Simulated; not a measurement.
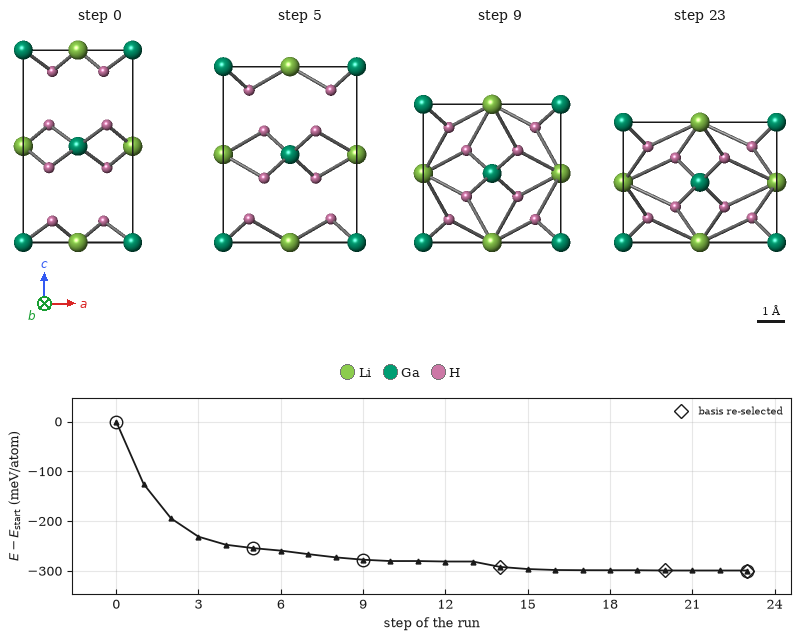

Frames of a relaxation of crystalline LiGaH$_{4}$ (built on the BPS4-23 type type), marked on the history of the run. Style: ball-and-stick. Shown: the conventional cell (2 times the calculation's cell), along the b axis. Lengths and directions refer to the drawn axes.

Level of theory: DFT, PBEsol, plane waves, PAW. Settings: plane-wave cutoff 420 eV; k-point mesh 8 × 8 × 8; occupations fermi dirac; smearing width 0.03 eV; no spin polarisation; cell and atoms relaxed; force threshold 0.01 eV/Å; at most 120 steps.

Question: What happens along the run?

Answer: The largest moves relative to the cell, 0.74 Å, are those of H atoms. Li and Ga stay in place. The volume changes by −12.8 %, with a 4.113 → 5.768 Å (+40.2 %), b 4.550 → 4.527 Å (−0.5 %), c 7.243 → 4.528 Å (−37.5 %). Near-neighbour distances that change, for instance: H–Li 3.341 → 2.111 Å, H–Li 1.516 → 2.354 Å, Ga–Li 2.057 → 2.884 Å. Among the angles between lasting bonds that change: H–Ga–H 93.9° → 109.3°, H–Ga–H 119.4° → 109.5°, H–Ga–H 116.2° → 109.5°. The space group (tolerance 0.01 Å) goes from I222 (No. 23) to I-42m (No. 121). Over 20 accepted moves (23 points after the start) the energy falls by 299 meV per atom. Largest force component: 0.89 eV/Å at the start, 0.00034 eV/Å at the end. Pressure: 11.00 GPa at the start and 0.00 GPa at the end. The SCF was repeated 3 times at an unchanged geometry on a basis and grid sized afresh for the cell, which shifted the energy by 10.8 meV per atom at most. Energy changes below include the shifts from bases selected anew. From step 0 to 5: H atoms move most (0.39 Å), volume +10.4 %, energy −254 meV per atom. From step 5 to 9: H atoms move most (0.17 Å), volume −18.6 %, energy −23.2 meV per atom. From step 9 to 23: H atoms move most (0.23 Å), volume −3.0 %, energy −21.7 meV per atom.

```json
{"step": "0", "E − E(0), meV/atom": "0.00", "largest force component, eV/Å": "0.8878", "pressure, GPa": "11.00", "volume, Å³/atom": "11.295", "note": ""}
{"step": "1", "E − E(0), meV/atom": "-125.39", "largest force component, eV/Å": "0.5064", "pressure, GPa": "6.96", "volume, Å³/atom": "11.739", "note": ""}
{"step": "2", "E − E(0), meV/atom": "-194.45", "largest force component, eV/Å": "0.2691", "pressure, GPa": "4.03", "volume, Å³/atom": "12.315", "note": ""}
{"step": "3", "E − E(0), meV/atom": "-231.20", "largest force component, eV/Å": "0.0974", "pressure, GPa": "1.89", "volume, Å³/atom": "12.817", "note": ""}
{"step": "4", "E − E(0), meV/atom": "-247.38", "largest force component, eV/Å": "0.0320", "pressure, GPa": "0.17", "volume, Å³/atom": "12.956", "note": ""}
{"step": "5", "E − E(0), meV/atom": "-254.23", "largest force component, eV/Å": "0.0300", "pressure, GPa": "-0.31", "volume, Å³/atom": "12.468", "note": ""}
{"step": "6", "E − E(0), meV/atom": "-259.17", "largest force component, eV/Å": "0.1208", "pressure, GPa": "-1.46", "volume, Å³/atom": "11.864", "note": ""}
{"step": "7", "E − E(0), meV/atom": "-266.23", "largest force component, eV/Å": "0.0599", "pressure, GPa": "-0.29", "volume, Å³/atom": "11.262", "note": ""}
{"step": "8", "E − E(0), meV/atom": "-272.70", "largest force component, eV/Å": "0.0526", "pressure, GPa": "-0.04", "volume, Å³/atom": "10.671", "note": ""}
{"step": "9", "E − E(0), meV/atom": "-277.43", "largest force component, eV/Å": "0.0853", "pressure, GPa": "0.22", "volume, Å³/atom": "10.153", "note": ""}
{"step": "10", "E − E(0), meV/atom": "-280.12", "largest force component, eV/Å": "0.1113", "pressure, GPa": "1.14", "volume, Å³/atom": "9.716", "note": ""}
{"step": "11", "E − E(0), meV/atom": "-280.11", "largest force component, eV/Å": "0.0095", "pressure, GPa": "-0.80", "volume, Å³/atom": "9.972", "note": ""}
{"step": "12", "E − E(0), meV/atom": "-281.06", "largest force component, eV/Å": "0.0203", "pressure, GPa": "-0.04", "volume, Å³/atom": "9.779", "note": ""}
{"step": "13", "E − E(0), meV/atom": "-281.08", "largest force component, eV/Å": "0.0005", "pressure, GPa": "0.02", "volume, Å³/atom": "9.811", "note": ""}
{"step": "14", "E − E(0), meV/atom": "-291.89", "largest force component, eV/Å": "0.0059", "pressure, GPa": "1.09", "volume, Å³/atom": "9.811", "note": "same geometry, new basis"}
{"step": "15", "E − E(0), meV/atom": "-296.16", "largest force component, eV/Å": "0.0087", "pressure, GPa": "0.56", "volume, Å³/atom": "9.848", "note": ""}
{"step": "16", "E − E(0), meV/atom": "-298.09", "largest force component, eV/Å": "0.0109", "pressure, GPa": "0.23", "volume, Å³/atom": "9.861", "note": ""}
{"step": "17", "E − E(0), meV/atom": "-298.48", "largest force component, eV/Å": "0.0010", "pressure, GPa": "0.06", "volume, Å³/atom": "9.846", "note": ""}
{"step": "18", "E − E(0), meV/atom": "-298.56", "largest force component, eV/Å": "0.0047", "pressure, GPa": "0.00", "volume, Å³/atom": "9.846", "note": ""}
{"step": "19", "E − E(0), meV/atom": "-298.57", "largest force component, eV/Å": "0.0027", "pressure, GPa": "0.02", "volume, Å³/atom": "9.845", "note": ""}
{"step": "20", "E − E(0), meV/atom": "-299.04", "largest force component, eV/Å": "0.0020", "pressure, GPa": "0.05", "volume, Å³/atom": "9.845", "note": "same geometry, new basis"}
{"step": "21", "E − E(0), meV/atom": "-299.09", "largest force component, eV/Å": "0.0025", "pressure, GPa": "0.04", "volume, Å³/atom": "9.844", "note": ""}
{"step": "22", "E − E(0), meV/atom": "-299.10", "largest force component, eV/Å": "0.0004", "pressure, GPa": "0.00", "volume, Å³/atom": "9.851", "note": ""}
{"step": "23", "E − E(0), meV/atom": "-299.10", "largest force component, eV/Å": "0.0003", "pressure, GPa": "0.00", "volume, Å³/atom": "9.851", "note": "same geometry, new basis"}
```

Run time: the PBEsol relaxation behind this (6 atoms in its input) took 3.6 min (wall time) on 2 threads of AMD EPYC 7571, with a peak memory of 0.53 GiB. Launch command: `dft run input.yaml --threads 2 --pin off --max-ram 2211MiB --backend cpu --events-out ev --progress --plain --runs-dir out`. The host was shared with other jobs. The program was a development build.
